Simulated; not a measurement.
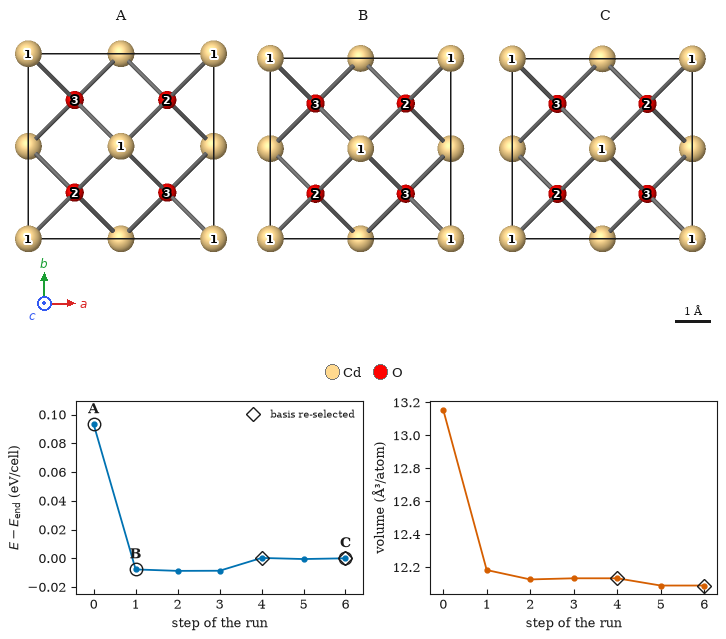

Frames of a relaxation of solid CdO2 (built on the CaF2-225 type type), marked on the history of the run. A ball-and-stick model of the conventional cell (4 times the calculation's cell), seen along the c axis. Lengths and directions refer to the drawn axes.

All numbers below come from DFT, PBEsol, plane waves, PAW. Settings: plane-wave cutoff 420 eV; k-point mesh 6 × 6 × 6; occupations fermi dirac; smearing width 0.03 eV; no spin polarisation; cell and atoms relaxed; force threshold 0.01 eV/Å; at most 120 steps.

**What happens along the run?**

The atoms keep their places relative to the cell (all moves are under 0.005 Å). Cell: a = b = c 5.405 → 5.254 Å (−2.8 %). Volume −8.1 %. Some distances before and after: Cd1–O2 2.340 → 2.275 Å. The space group stays Fm-3m (No. 225). The energy falls by 93.2 meV per cell of the calculation in 4 accepted moves (6 points after the start). All forces vanish by symmetry, so only the cell relaxes. The pressure goes from −8.59 to 0.01 GPa. At 2 points the geometry stayed and the basis and grid were re-selected for the new cell (energy shift of 8.9 meV per cell of the calculation at most each time). The run took 2.7 s on 2 threads of AMD EPYC 7R13 Processor (Zen 3) (shared host), peak memory 0.45 GiB. Energy changes below include the shifts from bases selected anew. From step 0 to 1: volume −7.4 %, energy −0.101 eV per cell of the calculation. From step 1 to 6: volume −0.8 %, energy +7.7 meV per cell of the calculation.
